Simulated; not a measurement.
Given this structure, the input geometry of an electronic-structure calculation (not necessarily at equilibrium); the starting structure was generated, so it need not be a known form of this composition, written in its standard cell:

Space group Im-3m (No. 229). a = 3.044 Å, b = 3.044 Å, c = 3.044 Å, α = 90.00°, β = 90.00°, γ = 90.00°
```tsv
atom	site	symmetry	x	y	z
Rh	2a	m-3m	0.0000	0.0000	0.0000
```

Question: What does the kinematic electron diffraction pattern along [110] look like at 100 kV (B = 0.8 Å²)?

Answer: The spots form a rectangular net whose two shortest vectors correspond to d = 2.15 Å and 1.52 Å, 90.0° apart. They are 1 -1 0 and 0 0 2. The pattern has symmetry 2mm. The lattice centring (I) removes all reflections that break h + k + l = 2n.

Strongest reflections with d > 0.80 Å, one of each family (|F|² from tabulated Gaussian fits of the electron scattering factors, times a small damping for the curvature of the Ewald sphere):

```csv
hkl,d (Å),I (strongest = 100)
1 -1 0,2.152,100
0 0 2,1.522,48
1 -1 2,1.243,28
2 -2 0,1.076,18
2 -2 2,0.879,8
```

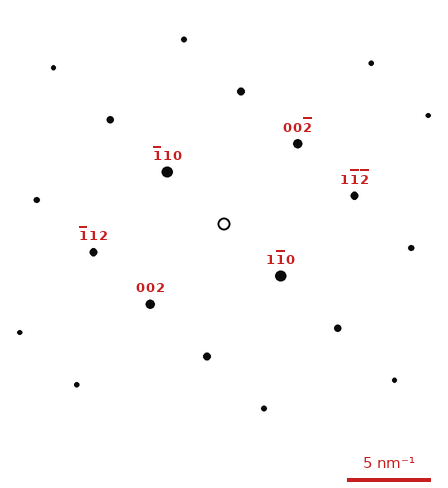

Calculated pattern, seen from the source side with [110] pointing towards the source.

Cost: the r2SCAN single point behind this took 15 s of wall time on 2 threads (processor not recorded). The program was a development build.
